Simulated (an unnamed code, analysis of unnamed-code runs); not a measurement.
## F+ centre in CaO: optical absorption band, PBE

Aim: the optical absorption band of the F+ centre in CaO, to be set beside the measurement. Set-up: PBE, 64-site cell, PBE lattice, 420 eV, k: the zone centre alone, difference of Kohn-Sham levels. The model is a cell of 64 host atoms with 1 O taken out. No excited state is computed here: the difference of two Kohn–Sham levels of the ground state stands in for the transition energy. The difference of two Kohn–Sham levels is the crudest estimate of an excitation energy.

Measured beforehand: Vertical absorption energy: 3.7 eV, by optical absorption (quoted in “Electronic Structure of the F Center in the Alkaline Earth Oxides”, 1976, T. M. Wilson and R. F. Wood, quoting earlier work (1968)). The calculation is set beside it at the end.

Program: the unnamed code. Level of theory: plane-wave PAW DFT, PBE; relaxation of all atoms of a defect supercell. Results are calculated unless marked as measured.

### 1. The structure

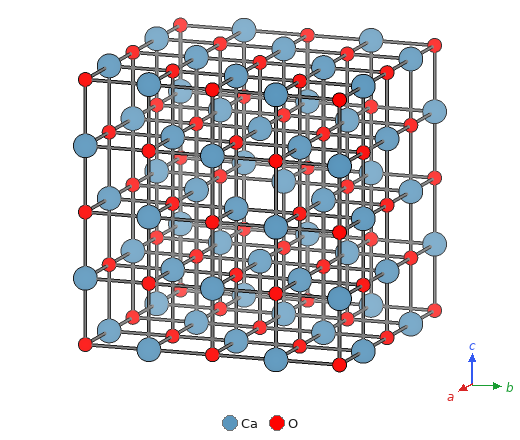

The cell as given, slightly off an axis (calcium blue, oxygen red). Some periodic images of atoms are drawn too.

The cell holds 63 atoms: 32 Ca and 31 O. Cell: a = 9.662 Å, b = 9.662 Å, c = 9.662 Å, α = 90.0°, β = 90.0°, γ = 90.0°. It derives from CaO (space group Fm-3m). Nearest the centre at fractional (0.250, 0.500, 0.500): Ca28 at 2.42 Å, Ca27 at 2.42 Å, Ca12 at 2.42 Å, Ca19 at 2.42 Å, Ca25 at 2.42 Å, Ca56 at 2.42 Å, O24 at 3.42 Å, O16 at 3.42 Å. The cell carries charge +1.

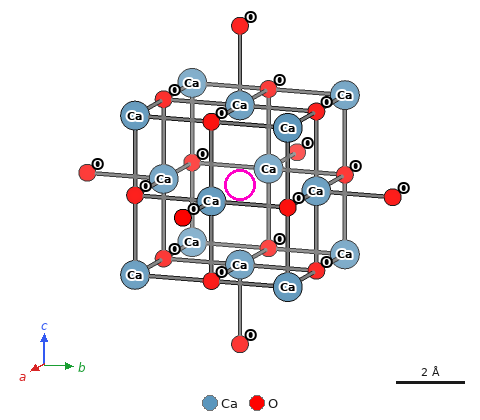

The atoms within 5 Å of the centre. A ring marks the centre wherever it is empty.

The host's primitive cell comes from a first run (plane-wave PAW DFT, PBE; relaxation of the host's cell and atoms): vectors of 3.416, 3.416 and 3.416 Å. That is 14.09 Å³ an atom. The supercell is built on it.

### 2. Relaxation, charge +1

Every later number rests on the structure around the defect, so the atoms are relaxed at the host's lattice first.

Input file relax/input.yaml:

```yaml
relax:
  f_tol: 0.02
  max_steps: 80
  escape_saddle: false
crystal:
  lattice:
    - [9.66155723, 0.0, 0.0]
    - [0.0, 9.66155723, 0.0]
    - [0.0, 0.0, 9.66155723]
  atoms:
    - { symbol: Ca, position: [0.0, 0.0, 0.0] }
    - { symbol: Ca, position: [0.0, 0.25, 0.25] }
    - { symbol: Ca, position: [0.25, 0.0, 0.25] }
    - { symbol: Ca, position: [0.25, 0.25, 0.0] }
    - { symbol: O, position: [0.0, 0.0, 0.25] }
    - { symbol: O, position: [0.0, 0.25, 0.0] }
    - { symbol: O, position: [0.25, 0.0, 0.0] }
    - { symbol: O, position: [0.25, 0.25, 0.25] }
    - { symbol: Ca, position: [0.0, 0.0, 0.5] }
    - { symbol: Ca, position: [0.0, 0.25, 0.75] }
    - { symbol: Ca, position: [0.25, 0.0, 0.75] }
    - { symbol: Ca, position: [0.25, 0.25, 0.5] }
    - { symbol: O, position: [0.0, 0.0, 0.75] }
    - { symbol: O, position: [0.0, 0.25, 0.5] }
    - { symbol: O, position: [0.25, 0.0, 0.5] }
    - { symbol: O, position: [0.25, 0.25, 0.75] }
    - { symbol: Ca, position: [0.0, 0.5, 0.0] }
    - { symbol: Ca, position: [0.0, 0.75, 0.25] }
    - { symbol: Ca, position: [0.25, 0.5, 0.25] }
    - { symbol: Ca, position: [0.25, 0.75, 0.0] }
    - { symbol: O, position: [0.0, 0.5, 0.25] }
    - { symbol: O, position: [0.0, 0.75, 0.0] }
    - { symbol: O, position: [0.25, 0.5, 0.0] }
    - { symbol: O, position: [0.25, 0.75, 0.25] }
    - { symbol: Ca, position: [0.0, 0.5, 0.5] }
    - { symbol: Ca, position: [0.0, 0.75, 0.75] }
    - { symbol: Ca, position: [0.25, 0.5, 0.75] }
    - { symbol: Ca, position: [0.25, 0.75, 0.5] }
    - { symbol: O, position: [0.0, 0.5, 0.75] }
    - { symbol: O, position: [0.0, 0.75, 0.5] }
    - { symbol: O, position: [0.25, 0.75, 0.75] }
    - { symbol: Ca, position: [0.5, 0.0, 0.0] }
    - { symbol: Ca, position: [0.5, 0.25, 0.25] }
    - { symbol: Ca, position: [0.75, 0.0, 0.25] }
    - { symbol: Ca, position: [0.75, 0.25, 0.0] }
    - { symbol: O, position: [0.5, 0.0, 0.25] }
    - { symbol: O, position: [0.5, 0.25, 0.0] }
    - { symbol: O, position: [0.75, 0.0, 0.0] }
    - { symbol: O, position: [0.75, 0.25, 0.25] }
    - { symbol: Ca, position: [0.5, 0.0, 0.5] }
    - { symbol: Ca, position: [0.5, 0.25, 0.75] }
    - { symbol: Ca, position: [0.75, 0.0, 0.75] }
    - { symbol: Ca, position: [0.75, 0.25, 0.5] }
    - { symbol: O, position: [0.5, 0.0, 0.75] }
    - { symbol: O, position: [0.5, 0.25, 0.5] }
    - { symbol: O, position: [0.75, 0.0, 0.5] }
    - { symbol: O, position: [0.75, 0.25, 0.75] }
    - { symbol: Ca, position: [0.5, 0.5, 0.0] }
    - { symbol: Ca, position: [0.5, 0.75, 0.25] }
    - { symbol: Ca, position: [0.75, 0.5, 0.25] }
    - { symbol: Ca, position: [0.75, 0.75, 0.0] }
    - { symbol: O, position: [0.5, 0.5, 0.25] }
    - { symbol: O, position: [0.5, 0.75, 0.0] }
    - { symbol: O, position: [0.75, 0.5, 0.0] }
    - { symbol: O, position: [0.75, 0.75, 0.25] }
    - { symbol: Ca, position: [0.5, 0.5, 0.5] }
    - { symbol: Ca, position: [0.5, 0.75, 0.75] }
    - { symbol: Ca, position: [0.75, 0.5, 0.75] }
    - { symbol: Ca, position: [0.75, 0.75, 0.5] }
    - { symbol: O, position: [0.5, 0.5, 0.75] }
    - { symbol: O, position: [0.5, 0.75, 0.5] }
    - { symbol: O, position: [0.75, 0.5, 0.5] }
    - { symbol: O, position: [0.75, 0.75, 0.75] }
total_charge: 1
basis:
  ecutwfc: 420
  xc_grid: 2
hamiltonian:
  xc: pbe
kpoints:
  mp_grid: { grid: [1, 1, 1] }
magnetization:
  spin_polarized: true
  initial_magnetization: 1
  spin_locking: { lock_magnetization: hard }
scf:
  occupations: { method: fermi_dirac, width: 0.01 }
  max_iter: 120
output:
  forces: true
checkpoint:
  write: "../relax.run"
  compress: false
  write_wavefunctions: true
  write_every: 100000
```

Launch:

```bash
$ dft run input.yaml --threads 2 --pin off --max-ram 3768MiB --backend cpu --events-out ev --progress --plain --runs-dir out
```

Numbers of over 12 decimals in the logs are rounded to 6 here.

The log of the run:

```text
[... repeated set-up lines and file paths are left out, and long positions are rounded to six places ...]
Engine: dft, x86_64-unknown-linux-gnu
Pseudopotentials: kind: paw
Pseudopotential: Ca, paw, valence charge 10, recommended cutoff 420 eV (normal), Ca.paw
Pseudopotential: O, paw, valence charge 6, recommended cutoff 420 eV (normal), O.paw
Functional definition: PBE
  parameter kappa = 0.804
  parameter beta = 0.066725
  exchange = pbe_x(kappa = kappa, mu = beta*pi^2/3)
  correlation = pbe_c(beta = beta)
Crystal: 63 atoms, lattice volume = 901.865 Å³
Basis set: ecut = 420 eV, 17557 PW (Γ), exchange–correlation on 144×144×144 points (8 copies of the dense FFT grid, shifted against one another)
Bands: 316, of which v1, the nominal top of the filled ones, is band 253 counted from 1 (252 counted from 0)
Symmetry: 48 space group operations
Space group: Pm-3m (ITA 221), of the structure as read, at distance tolerance 9.7e-5 Å
Magnetic group: BNS 221.92 (UNI 1594), of the structure as read, at distance tolerance 9.7e-5 Å
k-points: 1
Non-local potential: Ca, projectors of the file, l = 0: 3, l = 1: 2, l = 2: 2
Non-local potential: O, projectors of the file, l = 0: 2, l = 1: 2, l = 2: 1
PAW form: soft (Blöchl's): semilocal exchange-correlation on the pseudo side does not see the compensation charge
PAW one-centre angular grid: Ca, 110 points (default); XC on 64 Gauss nodes
PAW one-centre angular grid: O, 110 points (default); XC on 64 Gauss nodes
Initial density: superposition of atomic densities (chi_scale 0.1, normalization cell, long waves kept (reshape's long-wave potential 0.39 eV rms))
Starting moments: Σ|m| = 1 μB on 63 of 63 sites
Initial wavefunctions: pseudopotential atomic-orbital guess
Functional: x = pbe(κ = 0.804, μ = 0.219515), c = pbe(β = 0.066725)
SCF iter   1: F=—  HF=-75863.011152 eV  |F-HF|=—  |Δ(HF+E_count)|=         —  Δρ=5.15e-2 (↑4.93e-2 ↓5.15e-2)  dr2=9.46e1  dr2_m=3.01e-2  M=1.000 μB ∫|m|=1.034 μB  β_m=0.30  ethr=3.10e-3  ⟨swp⟩=7.0  Hψ=2648  notcnv=0  defer=73
preconditioner: auto → Resta (q_TF=auto, 2.477 Å⁻¹)  ε∞=3.4  [insulator: Δε(μ)=1.671 eV  Ē_g=16.590 eV  σ=0.010 eV  W_gap=0.66  n_scr=250 (ndim 8)  ℏωp=26.0 eV  f_vac=0.000  D(μ)=66.66/eV (n_scr^D=738)  ε∞_Penn≈3.4]
spin=Collinear: Resta preconditioning applied to the charge; magnetization (m = ρ↑ − ρ↓) channel mixes plain (no charge-response kernel on spin).
SCF iter   2: F=—  HF=-75845.101740 eV  |F-HF|=—  |Δ(HF+E_count)|=    1.79e1  Δρ=1.91e-2 (↑1.83e-2 ↓1.91e-2)  dr2=1.41e1  dr2_m=6.61e-2  M=1.000 μB ∫|m|=1.098 μB  β_m=0.35  ethr=3.10e-3  ⟨swp⟩=4.0  Hψ=1252  notcnv=0  defer=112
SCF iter   3: F=—  HF=-75842.844102 eV  |F-HF|=—  |Δ(HF+E_count)|=    2.26e0  Δρ=1.17e-2 (↑1.12e-2 ↓1.17e-2)  dr2=5.42e0  dr2_m=2.75e-2  M=1.000 μB ∫|m|=1.077 μB  β_m=0.59  ethr=2.79e-3  ⟨swp⟩=2.5  Hψ=742  notcnv=0  defer=117
SCF iter   4: F=—  HF=-75842.728633 eV  |F-HF|=—  |Δ(HF+E_count)|=   1.15e-1  Δρ=3.64e-3 (↑3.57e-3 ↓3.64e-3)  dr2=3.86e-1  dr2_m=6.94e-4  M=1.000 μB ∫|m|=1.051 μB  β_m=0.67  ethr=1.07e-3  ⟨swp⟩=3.0  Hψ=1034  notcnv=0  defer=117
SCF iter   5: F=—  HF=-75842.869505 eV  |F-HF|=—  |Δ(HF+E_count)|=   1.41e-1  Δρ=2.20e-3 (↑2.20e-3 ↓2.18e-3)  dr2=1.57e-1  dr2_m=8.56e-5  M=1.000 μB ∫|m|=1.043 μB  β_m=0.62  ethr=7.64e-5  ⟨swp⟩=2.0  Hψ=861  notcnv=0  defer=117
SCF iter   6: F=—  HF=-75842.874265 eV  |F-HF|=—  |Δ(HF+E_count)|=   4.76e-3  Δρ=4.01e-4 (↑3.58e-4 ↓4.01e-4)  dr2=5.71e-3  dr2_m=1.63e-5  M=1.000 μB ∫|m|=1.039 μB  β_m=0.78  ethr=3.11e-5  ⟨swp⟩=3.0  Hψ=884  notcnv=0  defer=117
SCF iter   7: F=—  HF=-75842.881404 eV  |F-HF|=—  |Δ(HF+E_count)|=   7.14e-3  Δρ=1.31e-4 (↑1.31e-4 ↓1.19e-4)  dr2=4.47e-4  dr2_m=3.52e-6  M=1.000 μB ∫|m|=1.038 μB  β_m=0.81  ethr=1.13e-6  ⟨swp⟩=2.0  Hψ=870  notcnv=0  defer=117
SCF iter   8: F=—  HF=-75842.881635 eV  |F-HF|=—  |Δ(HF+E_count)|=   2.32e-4  Δρ=5.23e-5 (↑5.16e-5 ↓5.23e-5)  dr2=8.14e-5  dr2_m=2.10e-7  M=1.000 μB ∫|m|=1.038 μB  β_m=0.76  ethr=8.85e-8  ⟨swp⟩=2.0  Hψ=957  notcnv=0  defer=117
SCF iter   9: F=—  HF=-75842.881634 eV  |F-HF|=—  |Δ(HF+E_count)|=   1.77e-6  Δρ=3.03e-5 (↑3.00e-5 ↓3.03e-5)  dr2=2.62e-5  dr2_m=4.01e-8  M=1.000 μB ∫|m|=1.039 μB  β_m=0.66  ethr=1.61e-8  ⟨swp⟩=2.0  Hψ=764  notcnv=0  defer=117
SCF iter  10: F=-75842.881629 eV  HF=-75842.881630 eV  |F-HF|=7.48e-7  |Δ(HF+E_count)|=   3.88e-6  Δρ=8.03e-6 (↑8.03e-6 ↓7.78e-6)  dr2=1.93e-6  dr2_m=1.34e-8  M=1.000 μB ∫|m|=1.039 μB  ethr=1.98e-9  ⟨swp⟩=3.0  Hψ=1373  notcnv=0
SCF 1 converged in 10 iterations: F = -75842.881629 eV  dr2 = 1.93e-6
  greatest PAW one-centre occupation: 0.995 electrons in one spin orbital (limit 2), on the Ca atom at site 24 (counted from 0), in its partial waves of l = 0
relax step   1: F+E_penalty+E_count = -75842.88162889 eV  Δ(F+E_penalty+E_count) = +0.000e0 eV  max|allowed force component| = 1.543e0 eV/Å  Δτ_max = 0.0000 Å  (10 SCF iters, dr2 threshold 1.00e-5 eV, accepted)
[... the SCF cycles and remarks between the steps are left out from here to the last step ...]
relax step   2: F+E_penalty+E_count = -75843.22059492 eV  Δ(F+E_penalty+E_count) = -3.390e-1 eV  max|allowed force component| = 1.208e0 eV/Å  Δτ_max = 0.1954 Å  (7 SCF iters, dr2 threshold 1.00e-4 eV, accepted)
relax step   3: F+E_penalty+E_count = -75843.58313030 eV  Δ(F+E_penalty+E_count) = -3.625e-1 eV  max|allowed force component| = 1.839e-1 eV/Å  Δτ_max = 0.0591 Å  (6 SCF iters, dr2 threshold 9.12e-5 eV, accepted)
relax step   4: F+E_penalty+E_count = -75843.59747833 eV  Δ(F+E_penalty+E_count) = -1.435e-2 eV  max|allowed force component| = 2.169e-2 eV/Å  Δτ_max = 0.0167 Å  (7 SCF iters, dr2 threshold 2.11e-6 eV, accepted)
SCF iter   1: F=—  HF=-75843.596380 eV  |F-HF|=—  |Δ(HF+E_count)|=         —  Δρ=1.31e-4 (↑1.29e-4 ↓1.31e-4)  dr2=7.60e-4  dr2_m=5.49e-8  M=1.000 μB ∫|m|=1.031 μB  β_m=0.30  ethr=1.85e-6  ⟨swp⟩=6.0  Hψ=1497  notcnv=0  defer=107
SCF iter   2: F=—  HF=-75843.596210 eV  |F-HF|=—  |Δ(HF+E_count)|=   1.69e-4  Δρ=7.77e-5 (↑7.57e-5 ↓7.77e-5)  dr2=2.60e-4  dr2_m=2.82e-8  M=1.000 μB ∫|m|=1.031 μB  β_m=0.48  ethr=1.51e-7  ⟨swp⟩=2.0  Hψ=736  notcnv=0  defer=107
SCF iter   3: F=—  HF=-75843.596135 eV  |F-HF|=—  |Δ(HF+E_count)|=   7.57e-5  Δρ=2.40e-5 (↑2.39e-5 ↓2.40e-5)  dr2=2.09e-5  dr2_m=3.03e-9  M=1.000 μB ∫|m|=1.031 μB  β_m=0.53  ethr=5.16e-8  ⟨swp⟩=2.0  Hψ=943  notcnv=0  defer=107
SCF iter   4: F=—  HF=-75843.598095 eV  |F-HF|=—  |Δ(HF+E_count)|=   1.96e-3  Δρ=8.22e-6 (↑8.22e-6 ↓8.14e-6)  dr2=2.19e-6  dr2_m=2.84e-10  M=1.000 μB ∫|m|=1.031 μB  β_m=0.66  ethr=4.14e-9  ⟨swp⟩=2.0  Hψ=932  notcnv=0  defer=107
SCF iter   5: F=-75843.598095 eV  HF=-75843.598095 eV  |F-HF|=1.80e-9  |Δ(HF+E_count)|=   4.66e-7  Δρ=1.88e-6 (↑1.88e-6 ↓1.86e-6)  dr2=9.72e-8  dr2_m=5.18e-11  M=1.000 μB ∫|m|=1.031 μB  ethr=1.98e-11  ⟨swp⟩=2.0  Hψ=2013  notcnv=0
SCF 5 converged in 5 iterations: F = -75843.598095 eV  dr2 = 9.72e-8
relax step   5: F+E_penalty+E_count = -75843.59809502 eV  Δ(F+E_penalty+E_count) = -6.167e-4 eV  max|allowed force component| = 9.966e-4 eV/Å  Δτ_max = 0.0039 Å  (5 SCF iters, accepted)
NSCF: frozen V_eff on 1 k-points
the band table was solved once a step of the walk had ended and its energy, with any forces and stress, was formed, with the checks that follow a solve (2581 applications of the Hamiltonian). They found nothing against the state; [...]
SCF converged after 5 iterations
Magnetization: 1.0000 μB (253.0000 up, 252.0000 down)
Absolute magnetization: 1.0339 μB (∫|ρ↑−ρ↓|, with the PAW one-centre terms)
Spin contamination: 0.0014 ħ² per cell (⟨S²⟩ above its minimum at these occupations)
Per-site moments (μB) at R_I (Å): [(2.9842645338715944e-5, 0.991293), (-9.177167181678273e-6, 0.995260), (0.000513332, 0.984742), [... 60 left out ...]
Free energy (F): -75843.598095 eV
Harris-Foulkes:  -75843.598095 eV  (|F-HF|=1.80e-9)
Internal energy: -75843.598095 eV  (E = F + TS)
E sigma→0 (E₀):  -75843.598095 eV
Fermi energy:    9.717177 (↑ 10.082977, ↓ 8.946976) eV
--- Per-component energies (eV) ---
  E_band       = -3364.421686
  E_kinetic    = 14400.833741
  E_local      = -29166.102526  (includes V_loc(G=0)·N_el)
  E_nonlocal   = 3516.830012
  E_hartree    = 9761.994170
  E_xc         = -6738.537972
  E_vxc        = -8475.774920  (∫ρ·V_xc dr)
  E_paw        = -32362.324100  (= ΣΔE_a)
  E_vpaw       = -3164.277695  (= ΣTr[D̂ρ^β])
  E_aug_tail   = 0.074227  (compensation charges beyond the density's cutoff)
  E_ewald      = -35256.365647
  E_smearing   = -0.000000  (= −TS)
  E_closure    = -0.000000  (closes the sum)
  E_deformation_potential = 18.780863  (in the stress; not in F)
  Σ components = -75843.598095   (vs F -75843.598095, Δ=0.00e0)
--- Forces (eV/Å), atoms counted from 1 ---
  atom   1  Ca     0.00093470     0.00000000    -0.00000000
  atom   2  Ca     0.00046597     0.00046597     0.00046597
  [... 5 atoms left out ...]
  atom   8  O      0.00000000    -0.00054150    -0.00054150
  [... 3 atoms left out ...]
  atom  12  Ca    -0.00000000    -0.00098986     0.00000000
  [... 1 atom left out ...]
  atom  14  O     -0.00054150    -0.00054150    -0.00000000
  [... 4 atoms left out ...]
  atom  19  Ca    -0.00000000     0.00000000    -0.00098986
  [... 4 atoms left out ...]
  atom  24  O      0.00000000     0.00054150    -0.00054150
  atom  25  Ca    -0.00098986     0.00000000     0.00000000
  [... 1 atom left out ...]
  atom  27  Ca    -0.00000000     0.00000000     0.00098986
  atom  28  Ca     0.00000000     0.00098986     0.00000000
  [... 2 atoms left out ...]
  atom  31  O      0.00000000     0.00054150     0.00054150
  [... 24 atoms left out ...]
  atom  56  Ca     0.00098986    -0.00000000     0.00000000
  [... 7 atoms left out ...]
  max |Σ_I F_I| component: 1.73e-18 eV/Å
--- Band table (eV) ---
  k-point 0 ↑: bands = ["-30.3181", "-30.2858", "-30.2858", "-30.2858", [... 308 left out ...] "15.1289", "15.1289", "15.1656", "15.1656"]
  k-point 0 ↓: bands = ["-30.2961", "-30.2624", "-30.2624", "-30.2591", [... 308 left out ...] "15.1396", "15.1396", "15.1693", "15.1693"]
--- Relaxed structure (5 steps of the walk, 5 accepted, 0 SCFs on fresh bases) ---
  F+E_penalty+E_count = -75843.59809502 eV   max|allowed force component| = 9.966e-4 eV/Å
  atoms:
    - { symbol: Ca, position: [-0.001269, 1.0669631377590054e-19, 0] }
    - { symbol: Ca, position: [0.000285, 0.250285, 0.250285] }
    [... 5 atoms left out ...]
    - { symbol: O, position: [0.25, 0.252002, 0.252002] }
    [... 3 atoms left out ...]
    - { symbol: Ca, position: [0.25, 0.237058, 0.5] }
    [... 1 atom left out ...]
    - { symbol: O, position: [0.002002, 0.252002, 0.5] }
    [... 4 atoms left out ...]
    - { symbol: Ca, position: [0.25, 0.5, 0.237058] }
    [... 4 atoms left out ...]
    - { symbol: O, position: [0.25, 0.747998, 0.252002] }
    - { symbol: Ca, position: [-0.012942, 0.5, 0.5] }
    [... 1 atom left out ...]
    - { symbol: Ca, position: [0.25, 0.5, 0.762942] }
    - { symbol: Ca, position: [0.25, 0.762942, 0.5] }
    [... 2 atoms left out ...]
    - { symbol: O, position: [0.25, 0.747998, 0.747998] }
    [... 24 atoms left out ...]
    - { symbol: Ca, position: [0.512942, 0.5, 0.5] }
    [... 7 atoms left out ...]
```

It took 77 s on 2 threads of Intel Xeon Platinum 8488C (Sapphire Rapids), shared host; peak memory 1.9 GiB.

Step by step:

| step | energy less that of the first step (eV) | largest force component (eV/Å) |
| --- | --- | --- |
| 1 | 0.0000 | 1.5429 |
| 2 | -0.3390 | 1.2079 |
| 3 | -0.7015 | 0.1839 |
| 4 | -0.7158 | 0.0217 |
| 5 | -0.7165 | 0.0010 |

Forces are held to the 48 operations that the run works with; a distortion that breaks them can't arise in this run.

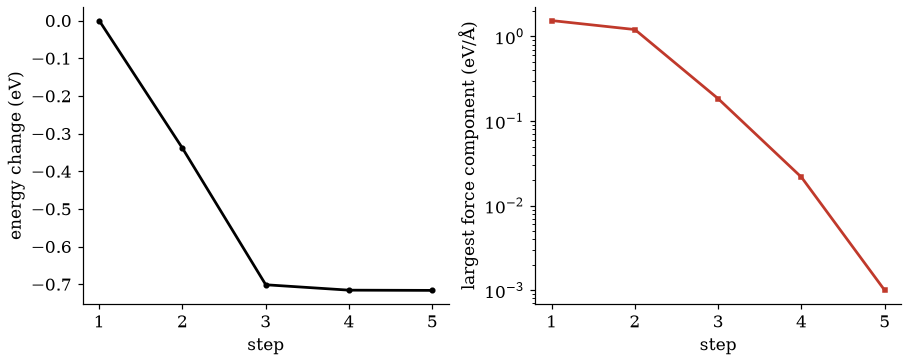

Energy and largest force along the relaxation.

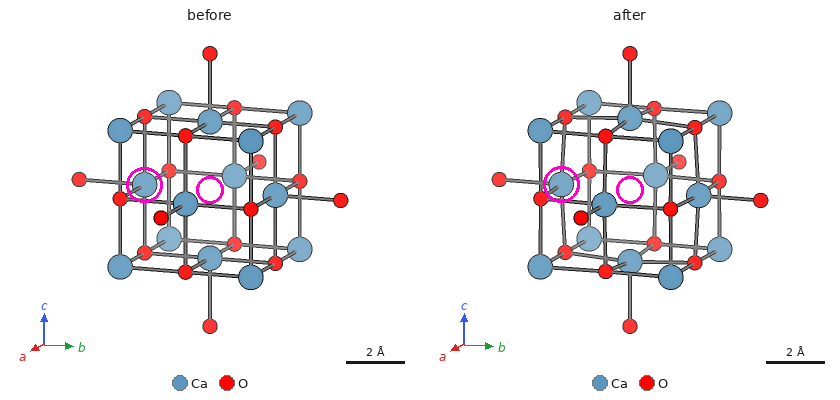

Before and after: the atoms that start within 5 Å of the centre. Ca12, which moves most, is ringed if it is among them. A ring with no atom in it marks the empty centre.

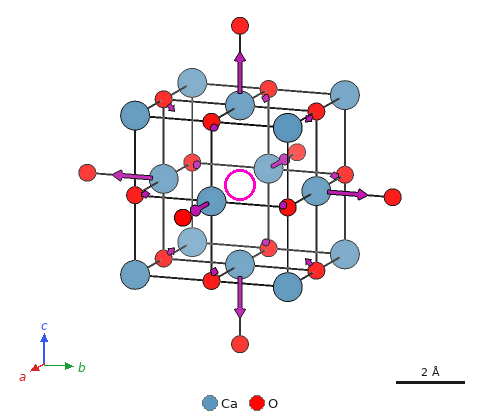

Displacements in the relaxation near the centre, exaggerated; the longest in the cell stands for 0.13 Å. A ring marks the centre wherever it is empty.

The atoms that moved most (Å):

| atom | dx | dy | dz | length |
| --- | --- | --- | --- | --- |
| Ca12 | 0.000 | -0.125 | 0.000 | 0.125 |
| Ca27 | 0.000 | 0.000 | 0.125 | 0.125 |
| Ca28 | 0.000 | 0.125 | 0.000 | 0.125 |
| Ca19 | 0.000 | 0.000 | -0.125 | 0.125 |
| Ca56 | 0.125 | 0.000 | 0.000 | 0.125 |
| Ca25 | -0.125 | 0.000 | 0.000 | 0.125 |
| Ca3 | 0.000 | 0.000 | -0.028 | 0.028 |
| Ca4 | 0.000 | -0.028 | 0.000 | 0.028 |

Neighbours of the ideal centre at the end:

| atom | distance (Å) |
| --- | --- |
| Ca12 | 2.540 |
| Ca27 | 2.540 |
| Ca28 | 2.540 |
| Ca19 | 2.540 |
| Ca25 | 2.540 |
| Ca56 | 2.540 |
| O60 | 3.389 |
| O31 | 3.389 |
| O61 | 3.389 |
| O30 | 3.389 |
| O24 | 3.389 |
| O52 | 3.389 |
| O45 | 3.389 |
| O29 | 3.389 |
| O16 | 3.389 |
| O8 | 3.389 |

Read from the output:

```
free energy                           : -75843.5981 eV
total moment                          : 1 μB
integral of the absolute spin density : 1.034 μB
spin contamination                    : 0.001442
```

(Continued in part 2 of 2.)

[Logs are printed without paths, hosts, clocks, repeated set-up lines and the standing remarks that a program may print on its own settings, such as how far it seeks lower states.]

[Hosts, paths, dates, database ids (printed as entryN), source tags and the programs' standing remarks are cut or masked in the printed files.]

[For some hosts the program warned that the k-mesh of the response run may be too coarse for force constants and the static dielectric constant; such warnings are not shown here.]
